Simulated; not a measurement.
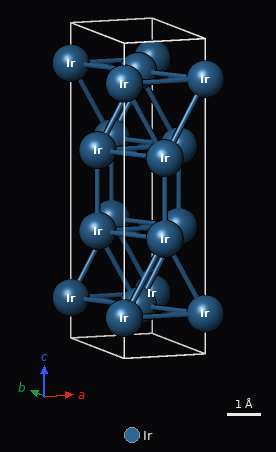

Crystalline Ir (built on the black phosphorus_64 type), before the relaxation. Style: ball-and-stick. Shown: the conventional cell (4 times the calculation's cell), slightly off an axis. Lengths and directions refer to the drawn axes.

Case: black phosphorus type (Cmce, No. 64).

Level of theory: DFT r2SCAN, scalar-relativistic, plane waves, PAW.

Input
```yaml
crystal:
  lattice:
    - [0.0, 2.2920400183, 4.9060091672]
    - [1.3390397931, 0.0, 4.9060091672]
    - [1.3390397931, 2.2920400183, 0.0]
  atoms:
    - { symbol: Ir, position: [0.8720042952, 0.8720042952, 0.1279957048] }
    - { symbol: Ir, position: [0.1279957048, 0.1279957048, 0.8720042952] }
basis:
  ecutwfc: 500
kpoints:
  mp_grid: { grid: [24, 24, 24] }
hamiltonian:
  xc: r2scan
scf:
  occupations: { method: gaussian, width: 0.1 }
output:
  forces: true
  stress: true
  eigenvalues: true
relax:
  adjacent_minimum: "off"
  f_tol: 0.01
  max_steps: 80
  cell: { stress_tol: 0.05 }
```

Question: Where does the relaxation end?

Answer: The largest moves relative to the cell, 0.006 Å, are those of Ir1 and Ir2. Ir1 goes along +c. The volume changes by −0.1 %, with a 2.678 → 2.666 Å (−0.5 %), b 4.584 → 4.605 Å (+0.4 %), c 9.812 → 9.803 Å (−0.1 %). Some distances before and after: Ir1–Ir2 2.512 → 2.497 Å, Ir1–Ir1 2.678 → 2.666 Å, Ir1–Ir1 (another image) 2.655 → 2.660 Å, Ir1–Ir2 (another image) 2.743 → 2.749 Å. The space group stays Fmmm (No. 69). Over 3 accepted moves (5 points after the start) the energy falls by 1.5 meV per atom. The largest force component goes from 0.17 to 0.00091 eV/Å. The pressure goes from −0.52 to 0.01 GPa. The line search rejected the trial step at point 1 of the run, counted from 0. At 1 point the geometry stayed and the basis and grid were re-selected for the new cell (energy shift of less than 0.05 meV per atom at most each time).

The structure at the end:

```xyz
2
Lattice="0.0000 2.3023 4.9015 1.3329 0.0000 4.9015 1.3329 2.3023 0.0000" Properties=species:S:1:pos:R:3 pbc="T T T"
Ir    1.3329    2.3023    8.5543
Ir    1.3329    2.3023    1.2487
```

The r2SCAN cell relaxation behind this (2 atoms in its input) took 2.6 min of wall time on 4 threads (processor not recorded). The program was a development build.
